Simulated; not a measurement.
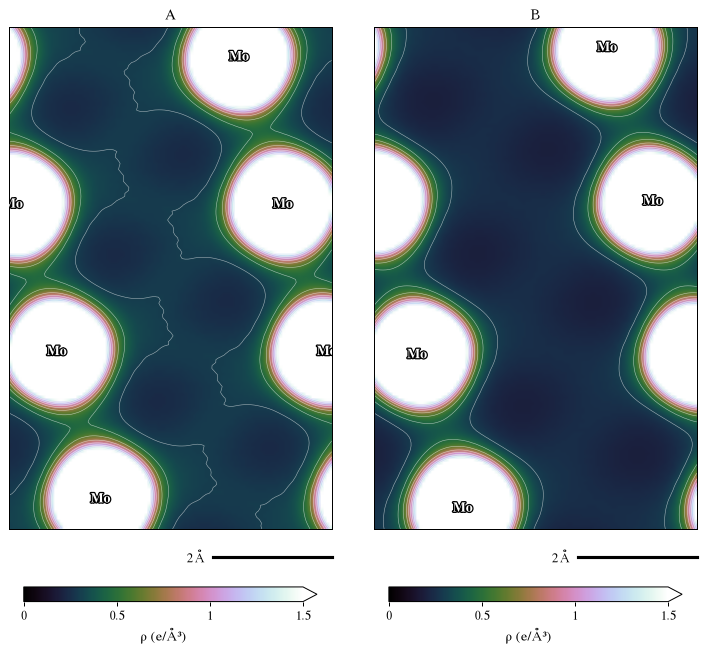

Mo. The valence charge density (pseudo) of two cells that differ in size, on the (11̄0) plane of each (indices in the axes of the calculation cell), at one length scale and on one colour scale: B has 17.0 Å³ an atom and A 15.0.

Theory: DFT, RPBE, plane waves (420 eV) with PAW, scalar-relativistic.

The larger cell:

```
Mo
1.0
    -1.95275    1.95253    1.35057
     1.95253   -1.95275    1.35057
     3.21468    3.21468   -1.35097
Mo
2
Direct
  0.99996 0.00004 0.00000
  0.75004 0.24996 0.50000
```

The smaller cell: a = 2.951 Å, b = 2.951 Å, c = 4.553 Å, α = 97.19°, β = 97.19°, γ = 127.88°.

What does the compression do to the bonding and the properties?

From the larger cell to the smaller, the shortest Mo–Mo contact goes from 2.70 to 2.59 Å, and the density at its midpoint from 0.39 to 0.47 e/Å³; the pressure goes from −8 to 23 GPa.

Of two timed runs behind this (RPBE equation of state; inputs of 2 atoms), the shorter took 7 s of wall time and the longer 7.8 s, on 2 threads (processor not recorded). The program was a development build.
